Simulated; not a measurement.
```
CELL_PARAMETERS angstrom
3.50211 0.00000 0.00000
-1.75106 3.03292 0.00000
0.00000 0.00000 29.56219
ATOMIC_POSITIONS crystal
Ta 0.00000 0.00000 0.28753
Se 0.66667 0.33333 0.34339
Se 0.33333 0.66667 0.23167
```

A structure generated by program, which may or may not match a known phase; computed without spin polarisation.

These are results of DFT PBE, scalar-relativistic, plane waves, PAW, not measurements.

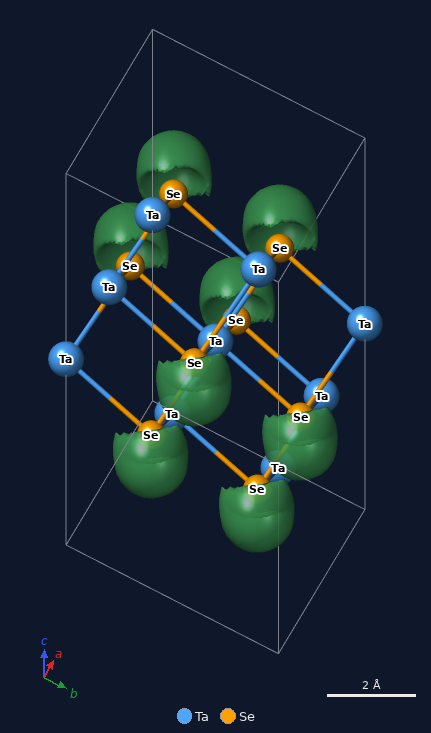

TaSe$_{2}$. Isosurface of the electron localisation function at 0.8 (green), seen at an oblique angle. Core shells and regions of very low density are left out. Sticks mark near contacts.

### Where are the electrons localised?

The ELF exceeds this value in two lobes on Se, pointing away from the bonds (lone pairs), counted in one cell of 3 atoms. Counts are for one cell; the picture repeats the cell along the surface. Profiles from the grid: Ta–Se (2.61 Å): the ELF is about 0.45 at the midpoint.

### Does the calculation give a band gap?

It has no gap at the Fermi level in this calculation.

Cost: a run of the PBE single point behind this (3 atoms in its input) took 95 s on one thread of Intel Xeon Platinum 8259CL (Skylake/Cascade Lake), with a peak memory of 0.76 GiB. The host was shared with other jobs. The program was a development build.
